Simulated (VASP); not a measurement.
## Geometry relaxation of Ni$_{2}$Ge (part 4 of 5)

Continued. System: Ni$_{2}$Ge (6 atoms in the cell). Method: Kohn-Sham DFT of a periodic cell, PBE, VASP PAW PBE potentials, recommended, spin-polarised (VASP 6.6.1); cutoff 520 eV, 5×5×4 k-mesh, Gaussian smearing of 0.15 eV, collinear spins. The structure was made by swapping elements on the sites of another compound; it need not be a known phase.

Geometry of the input (Å; fractional positions):
```
4.1230  0.0000  0.0000
-2.0615  3.5706  0.0000
0.0000  0.0000  5.0507
Ni 0.3333  0.6667  0.7500
Ni 0.6667  0.3333  0.2500
Ni 0.0000  0.0000  0.0000
Ni 0.0000  0.0000  0.5000
Ge 0.3333  0.6667  0.2500
Ge 0.6667  0.3333  0.7500
```

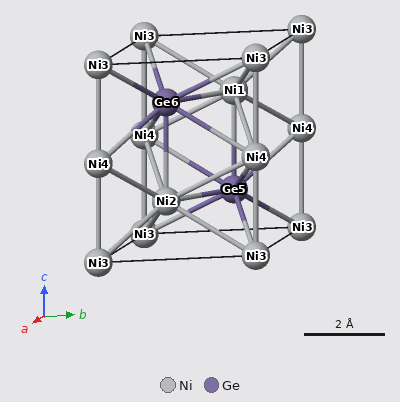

Fig. 1: The geometry at step 2 of the log (ball-and-stick view of the cell of the calculation, seen slightly off an axis; atoms are numbered from 1 in the order of the input).

**Parts of OUTCAR, continued**
```
 k-point     4 :       0.2000    0.2000    0.0000
  band No.  band energies     occupation
      1     -15.0183      1.00000
      2     -15.0130      1.00000
      3     -14.9980      1.00000
      4     -14.9878      1.00000
      5     -14.9718      1.00000
      6     -14.9616      1.00000
      7     -14.9610      1.00000
      8     -14.9561      1.00000
      9     -14.9529      1.00000
     10     -14.9514      1.00000
     11      -1.5091      1.00000
     12       0.9166      1.00000
     13       4.1655      1.00000
     14       4.7246      1.00000
     15       4.8331      1.00000
     16       5.6816      1.00000
     17       6.4090      1.00000
     18       6.6679      1.00000
     19       6.8791      1.00000
     20       6.9656      1.00000
     21       7.0051      1.00000
     22       7.2696      1.00000
     23       7.6743      1.00000
     24       7.8615      1.00000
     25       7.9312      1.00000
     26       8.2077      1.00000
     27       8.2818      1.00000
     28       8.5065      1.00000
     29       8.6368      1.00000
     30       8.6491      1.00000
     31       8.8906      1.00000
     32       8.9332      1.00000
     33       9.0607      1.00000
     34       9.2739      1.00000
     35       9.7362      0.87524
     36      11.5092      0.00000
     37      11.6703      0.00000
     38      11.7609      0.00000
     39      14.6818      0.00000
     40      14.9926      0.00000
     41      15.0006      0.00000
     42      17.3638      0.00000

 k-point     5 :       0.4000    0.2000    0.0000
  band No.  band energies     occupation
      1     -15.0159      1.00000
      2     -15.0133      1.00000
      3     -15.0006      1.00000
      4     -14.9847      1.00000
      5     -14.9751      1.00000
      6     -14.9625      1.00000
      7     -14.9603      1.00000
      8     -14.9545      1.00000
      9     -14.9543      1.00000
     10     -14.9504      1.00000
     11      -0.3800      1.00000
     12       0.2537      1.00000
     13       3.2675      1.00000
     14       5.0005      1.00000
     15       5.3854      1.00000
     16       5.7753      1.00000
     17       5.9182      1.00000
     18       6.7642      1.00000
     19       6.9744      1.00000
     20       7.0710      1.00000
     21       7.2224      1.00000
     22       7.4632      1.00000
     23       7.6692      1.00000
     24       7.7475      1.00000
     25       7.7667      1.00000
     26       7.9131      1.00000
     27       8.1590      1.00000
     28       8.3312      1.00000
     29       8.3442      1.00000
     30       8.5301      1.00000
     31       8.5893      1.00000
     32       8.7879      1.00000
     33       8.8297      1.00000
     34       9.3554      1.00000
     35       9.7330      0.88143
     36      10.5963      0.00000
     37      10.9937      0.00000
     38      11.5169      0.00000
     39      14.4832      0.00000
     40      14.5397      0.00000
     41      17.8829      0.00000
     42      18.5870      0.00000

 [... the levels of 9 k-points are left out ...]

 k-point    15 :       0.4000    0.2000    0.5000
  band No.  band energies     occupation
      1     -15.0130      1.00000
      2     -15.0130      1.00000
      3     -14.9808      1.00000
      4     -14.9808      1.00000
      5     -14.9779      1.00000
      6     -14.9779      1.00000
      7     -14.9581      1.00000
      8     -14.9581      1.00000
      9     -14.9529      1.00000
     10     -14.9529      1.00000
     11       0.3245      1.00000
     12       0.3245      1.00000
     13       3.2707      1.00000
     14       3.2707      1.00000
     15       5.0009      1.00000
     16       5.0009      1.00000
     17       6.3414      1.00000
     18       6.3414      1.00000
     19       7.1436      1.00000
     20       7.1436      1.00000
     21       7.3062      1.00000
     22       7.3062      1.00000
     23       7.6508      1.00000
     24       7.6508      1.00000
     25       7.8744      1.00000
     26       7.8744      1.00000
     27       8.4109      1.00000
     28       8.4109      1.00000
     29       8.5510      1.00000
     30       8.5510      1.00000
     31       8.6634      1.00000
     32       8.6634      1.00000
     33       9.0206      1.00000
     34       9.0206      1.00000
     35       9.8181      0.64787
     36       9.8181      0.64787
     37      14.1314      0.00000
     38      14.1314      0.00000
     39      16.0894      0.00000
     40      16.0897      0.00000
     41      16.5369      0.00000
     42      16.5383      0.00000
 Fermi energy:         9.8583859928

 spin component 2

 k-point     1 :       0.0000    0.0000    0.0000
  band No.  band energies     occupation
      1     -15.0228      1.00000
      2     -15.0144      1.00000
      3     -14.9928      1.00000
      4     -14.9928      1.00000
      5     -14.9647      1.00000
      6     -14.9647      1.00000
      7     -14.9552      1.00000
      8     -14.9552      1.00000
      9     -14.9552      1.00000
     10     -14.9551      1.00000
     11      -2.8318      1.00000
     12       1.0838      1.00000
     13       3.7857      1.00000
     14       5.2224      1.00000
     15       5.2224      1.00000
     16       6.2730      1.00000
     17       6.2730      1.00000
     18       6.5347      1.00000
     19       6.6768      1.00000
     20       6.6768      1.00000
     21       7.0505      1.00000
     22       7.0505      1.00000
     23       8.0339      1.00000
     24       8.0339      1.00000
     25       8.2187      1.00000
     26       8.6495      1.00000
     27       8.6495      1.00000
     28       8.6955      1.00000
     29       8.6955      1.00000
     30       8.8144      1.00000
     31       9.2731      1.00000
     32       9.2731      1.00000
     33       9.9852      0.11601
     34      11.8562      0.00000
     35      12.4420      0.00000
     36      12.4421      0.00000
     37      12.6449      0.00000
     38      12.6449      0.00000
     39      12.9343      0.00000
     40      13.9175      0.00000
     41      14.2667      0.00000
     42      14.2669      0.00000

 k-point     2 :       0.2000    0.0000    0.0000
  band No.  band energies     occupation
      1     -15.0211      1.00000
      2     -15.0136      1.00000
      3     -14.9942      1.00000
      4     -14.9915      1.00000
      5     -14.9674      1.00000
      6     -14.9636      1.00000
      7     -14.9583      1.00000
      8     -14.9556      1.00000
      9     -14.9546      1.00000
     10     -14.9524      1.00000
     11      -2.3702      1.00000
     12       1.1002      1.00000
     13       4.1580      1.00000
     14       4.8723      1.00000
     15       5.4490      1.00000
     16       5.4674      1.00000
     17       6.4136      1.00000
     18       6.5789      1.00000
     19       6.7608      1.00000
     20       6.7999      1.00000
     21       7.0248      1.00000
     22       7.0337      1.00000
     23       7.9340      1.00000
     24       8.0526      1.00000
     25       8.0734      1.00000
     26       8.3782      1.00000
     27       8.4918      1.00000
     28       8.6202      1.00000
     29       8.6744      1.00000
     30       8.8338      1.00000
     31       9.1279      1.00000
     32       9.2395      1.00000
     33       9.8411      0.56463
     34       9.8658      0.47208
     35      10.3477      0.00000
     36      11.6421      0.00000
     37      12.5766      0.00000
     38      13.0986      0.00000
     39      13.4770      0.00000
     40      14.6440      0.00000
     41      15.9746      0.00000
     42      16.5312      0.00000

 k-point     3 :       0.4000   -0.0000    0.0000
  band No.  band energies     occupation
      1     -15.0178      1.00000
      2     -15.0129      1.00000
      3     -14.9964      1.00000
      4     -14.9906      1.00000
      5     -14.9707      1.00000
      6     -14.9621      1.00000
      7     -14.9619      1.00000
      8     -14.9551      1.00000
      9     -14.9547      1.00000
     10     -14.9496      1.00000
     11      -1.1333      1.00000
     12       0.6176      1.00000
     13       3.4834      1.00000
     14       5.1103      1.00000
     15       5.6255      1.00000
     16       6.0406      1.00000
     17       6.1470      1.00000
     18       6.5221      1.00000
     19       6.6333      1.00000
     20       6.9860      1.00000
     21       7.0900      1.00000
     22       7.4006      1.00000
     23       7.6963      1.00000
     24       7.7099      1.00000
     25       7.8806      1.00000
     26       7.9520      1.00000
     27       8.2342      1.00000
     28       8.5486      1.00000
     29       8.5844      1.00000
     30       8.6016      1.00000
     31       8.8016      1.00000
     32       8.8424      1.00000
     33       8.9806      1.00000
     34       9.2254      1.00000
     35       9.4713      0.99987
     36      10.5770      0.00000
     37      11.6863      0.00000
     38      12.7804      0.00000
     39      13.2801      0.00000
     40      15.2957      0.00000
     41      15.7001      0.00000
     42      16.8349      0.00000

 k-point     4 :       0.2000    0.2000    0.0000
  band No.  band energies     occupation
      1     -15.0183      1.00000
      2     -15.0130      1.00000
      3     -14.9980      1.00000
      4     -14.9878      1.00000
      5     -14.9718      1.00000
      6     -14.9616      1.00000
      7     -14.9610      1.00000
      8     -14.9560      1.00000
      9     -14.9529      1.00000
     10     -14.9514      1.00000
     11      -1.5091      1.00000
     12       0.9166      1.00000
     13       4.1655      1.00000
     14       4.7246      1.00000
     15       4.8331      1.00000
     16       5.6816      1.00000
     17       6.4090      1.00000
     18       6.6679      1.00000
     19       6.8791      1.00000
     20       6.9656      1.00000
     21       7.0051      1.00000
     22       7.2696      1.00000
     23       7.6743      1.00000
     24       7.8615      1.00000
     25       7.9312      1.00000
     26       8.2077      1.00000
     27       8.2818      1.00000
     28       8.5065      1.00000
     29       8.6368      1.00000
     30       8.6491      1.00000
     31       8.8906      1.00000
     32       8.9332      1.00000
     33       9.0607      1.00000
     34       9.2739      1.00000
     35       9.7362      0.87524
     36      11.5092      0.00000
     37      11.6703      0.00000
     38      11.7609      0.00000
     39      14.6817      0.00000
     40      14.9926      0.00000
     41      15.0006      0.00000
     42      17.3631      0.00000

 k-point     5 :       0.4000    0.2000    0.0000
  band No.  band energies     occupation
      1     -15.0159      1.00000
      2     -15.0133      1.00000
      3     -15.0006      1.00000
      4     -14.9847      1.00000
      5     -14.9751      1.00000
      6     -14.9625      1.00000
      7     -14.9603      1.00000
      8     -14.9545      1.00000
      9     -14.9543      1.00000
     10     -14.9504      1.00000
     11      -0.3800      1.00000
     12       0.2537      1.00000
     13       3.2675      1.00000
     14       5.0005      1.00000
     15       5.3854      1.00000
     16       5.7753      1.00000
     17       5.9182      1.00000
     18       6.7641      1.00000
     19       6.9744      1.00000
     20       7.0710      1.00000
     21       7.2224      1.00000
     22       7.4632      1.00000
     23       7.6692      1.00000
     24       7.7475      1.00000
     25       7.7667      1.00000
     26       7.9131      1.00000
     27       8.1590      1.00000
     28       8.3312      1.00000
     29       8.3442      1.00000
     30       8.5301      1.00000
     31       8.5893      1.00000
     32       8.7879      1.00000
     33       8.8297      1.00000
     34       9.3554      1.00000
     35       9.7330      0.88144
     36      10.5963      0.00000
     37      10.9937      0.00000
     38      11.5170      0.00000
     39      14.4833      0.00000
     40      14.5396      0.00000
     41      17.8855      0.00000
     42      18.6336      0.00000

 [... the levels of 9 k-points are left out ...]

 k-point    15 :       0.4000    0.2000    0.5000
  band No.  band energies     occupation
      1     -15.0130      1.00000
      2     -15.0130      1.00000
      3     -14.9808      1.00000
      4     -14.9808      1.00000
      5     -14.9779      1.00000
      6     -14.9779      1.00000
      7     -14.9581      1.00000
      8     -14.9581      1.00000
      9     -14.9529      1.00000
     10     -14.9529      1.00000
     11       0.3245      1.00000
     12       0.3245      1.00000
     13       3.2707      1.00000
     14       3.2707      1.00000
     15       5.0009      1.00000
     16       5.0009      1.00000
     17       6.3414      1.00000
     18       6.3414      1.00000
     19       7.1436      1.00000
     20       7.1436      1.00000
     21       7.3062      1.00000
     22       7.3062      1.00000
     23       7.6508      1.00000
     24       7.6508      1.00000
     25       7.8744      1.00000
     26       7.8744      1.00000
     27       8.4109      1.00000
     28       8.4109      1.00000
     29       8.5510      1.00000
     30       8.5510      1.00000
     31       8.6634      1.00000
     32       8.6634      1.00000
     33       9.0206      1.00000
     34       9.0206      1.00000
     35       9.8181      0.64789
     36       9.8181      0.64789
     37      14.1314      0.00000
     38      14.1314      0.00000
     39      16.0894      0.00000
     40      16.0895      0.00000
     41      16.5375      0.00000
     42      16.5377      0.00000

------------------------ aborting loop because EDIFF is reached ----------------------------------------

  FORCE on cell =-STRESS in cart. coord.  units (eV):
  Direction    XX          YY          ZZ          XY          YZ          ZX
  --------------------------------------------------------------------------------------
  -------------------------------------------------------------------------------------
  Total        0.1064309      0.1064309      0.2734061      0.0000000      0.0000000      0.0000000
  in kB        2.3812497      2.3812497      6.1171011      0.0000000      0.0000000      0.0000000
  external PRESSURE =       3.6265335 kB  Pullay stress =       0.0000000 kB

 VOLUME and BASIS-vectors are now :
 -----------------------------------------------------------------------------
  energy-cutoff  :      520.00
  volume of cell :       71.61
      direct lattice vectors                 reciprocal lattice vectors
     4.031253242 -0.000000000  0.000000000     0.248061816  0.143218556  0.000000000
    -2.015626616  3.491167717 -0.000000000     0.000000000  0.286437112  0.000000000
    -0.000000000 -0.000000000  5.088178981    -0.000000000 -0.000000000  0.196533967

 POSITION                                       TOTAL-FORCE (eV/Angst)
 -----------------------------------------------------------------------------------
     -0.00000      2.32745      3.81613        -0.000000     -0.000000     -0.000000
      2.01563      1.16372      1.27204         0.000000     -0.000000      0.000000
     -0.00000      0.00000     -0.00000        -0.000000      0.000000      0.000000
     -0.00000      0.00000      2.54409        -0.000000      0.000000      0.000000
     -0.00000      2.32745      1.27204         0.000000      0.000000      0.000000
      2.01563      1.16372      3.81613        -0.000000      0.000000     -0.000000
 -----------------------------------------------------------------------------------
    total drift:                               -0.000000      0.000000      0.000000

  FREE ENERGIE OF THE ION-ELECTRON SYSTEM (eV)
  ---------------------------------------------------
  free  energy   TOTEN  =       -32.6107692080 eV

  energy  without entropy=      -32.5672892196  energy(sigma->0) =      -32.58902921

 reached required accuracy - stopping structural energy minimisation

 total charge

# of ion       s       p       d       tot
------------------------------------------
    1        0.464   0.518   8.498   9.479
    2        0.464   0.518   8.498   9.479
    3        0.392   0.447   8.429   9.268
    4        0.392   0.447   8.429   9.268
    5        1.083   1.238  10.113  12.433
    6        1.083   1.238  10.113  12.433
--------------------------------------------------
tot          3.877   4.404  54.079  62.360

 magnetization (x)

# of ion       s       p       d       tot
------------------------------------------
    1       -0.000  -0.000  -0.000  -0.000
    2       -0.000  -0.000  -0.000  -0.000
    3        0.000  -0.000  -0.000  -0.000
    4        0.000  -0.000  -0.000  -0.000
    5        0.000   0.000  -0.000   0.000
    6        0.000   0.000  -0.000   0.000
--------------------------------------------------
tot          0.000   0.000  -0.000  -0.000
```

**CONTCAR**
```
Ni2Ge
   1.00000000000000
     4.0312532416133449   -0.0000000001281637    0.0000000000000000
    -2.0156266160289360    3.4911677174422602   -0.0000000000000000
    -0.0000000000000000   -0.0000000000000000    5.0881789814187712
  Ni              Ge
     4     2
Direct
     0.3333333300000021    0.6666666699999979    0.7500000000000000
     0.6666666699999979    0.3333333300000021    0.2500000000000000
     0.0000000000000000    0.0000000000000000    0.0000000000000000
     0.0000000000000000    0.0000000000000000    0.5000000000000000
     0.3333333300000021    0.6666666699999979    0.2500000000000000
     0.6666666699999979    0.3333333300000021    0.7500000000000000

  0.00000000E+00  0.00000000E+00  0.00000000E+00
  0.00000000E+00  0.00000000E+00  0.00000000E+00
  0.00000000E+00  0.00000000E+00  0.00000000E+00
  0.00000000E+00  0.00000000E+00  0.00000000E+00
  0.00000000E+00  0.00000000E+00  0.00000000E+00
  0.00000000E+00  0.00000000E+00  0.00000000E+00
```

**Trajectory as extended XYZ (Å, eV, eV/Å), 5 frames, from step=0 to step=4**
```
6
Lattice="4.1230 0.0000 0.0000 -2.0615 3.5706 0.0000 0.0000 0.0000 5.0507" Properties=species:S:1:pos:R:3:forces:R:3 step=0 energy=-32.52334
Ni    0.0000    2.3804    3.7881    0.0000   0.0000   0.0000
Ni    2.0615    1.1902    1.2627    0.0000   0.0000   0.0000
Ni    0.0000    0.0000    0.0000    0.0000   0.0000   0.0000
Ni    0.0000    0.0000    2.5254    0.0000   0.0000   0.0000
Ge    0.0000    2.3804    1.2627    0.0000   0.0000   0.0000
Ge    2.0615    1.1902    3.7881    0.0000   0.0000   0.0000
6
Lattice="3.9835 -0.0000 0.0000 -1.9917 3.4498 -0.0000 0.0000 0.0000 5.0112" Properties=species:S:1:pos:R:3:forces:R:3 step=1 energy=-32.54394
Ni    0.0000    2.2999    3.7584    0.0000   0.0000   0.0000
Ni    1.9917    1.1499    1.2528    0.0000   0.0000   0.0000
Ni    3.9835    0.0000    0.0000    0.0000   0.0000   0.0000
Ni    3.9835    0.0000    2.5056    0.0000   0.0000   0.0000
Ge    0.0000    2.2999    1.2528    0.0000   0.0000   0.0000
Ge    1.9917    1.1499    3.7584    0.0000   0.0000   0.0000
6
Lattice="4.0490 -0.0000 0.0000 -2.0245 3.5065 -0.0000 0.0000 0.0000 5.0297" Properties=species:S:1:pos:R:3:forces:R:3 step=2 energy=-32.60051
Ni    0.0000    2.3377    3.7723    0.0000   0.0000   0.0000
Ni    2.0245    1.1688    1.2574    0.0000   0.0000   0.0000
Ni    0.0000    0.0000    5.0297    0.0000   0.0000   0.0000
Ni    0.0000    0.0000    2.5149    0.0000   0.0000   0.0000
Ge    0.0000    2.3377    1.2574    0.0000   0.0000   0.0000
Ge    2.0245    1.1688    3.7723    0.0000   0.0000   0.0000
6
Lattice="4.0475 -0.0000 0.0000 -2.0237 3.5052 -0.0000 0.0000 0.0000 5.0293" Properties=species:S:1:pos:R:3:forces:R:3 step=3 energy=-32.60062
Ni    0.0000    2.3368    3.7720    0.0000   0.0000   0.0000
Ni    2.0237    1.1684    1.2573    0.0000   0.0000   0.0000
Ni    4.0475    0.0000    0.0000    0.0000   0.0000   0.0000
Ni    4.0475    0.0000    2.5147    0.0000   0.0000   0.0000
Ge    0.0000    2.3368    1.2573    0.0000   0.0000   0.0000
Ge    2.0237    1.1684    3.7720    0.0000   0.0000   0.0000
6
Lattice="4.0313 -0.0000 0.0000 -2.0156 3.4912 -0.0000 -0.0000 -0.0000 5.0882" Properties=species:S:1:pos:R:3:forces:R:3 step=4 energy=-32.61077
Ni    0.0000    2.3274    3.8161    0.0000   0.0000   0.0000
Ni    2.0156    1.1637    1.2720    0.0000   0.0000   0.0000
Ni    0.0000    0.0000    0.0000    0.0000   0.0000   0.0000
Ni    0.0000    0.0000    2.5441    0.0000   0.0000   0.0000
Ge    0.0000    2.3274    1.2720    0.0000   0.0000   0.0000
Ge    2.0156    1.1637    3.8161    0.0000   0.0000   0.0000
```

The PBE cell relaxation behind this (6 atoms in its input) took 61 s on 2 MPI ranks of Intel Xeon 6975P-C (Granite Rapids). The command was `mpirun -np 2 vasp_std > vasp.out`. The host was shared, so the time is rough.
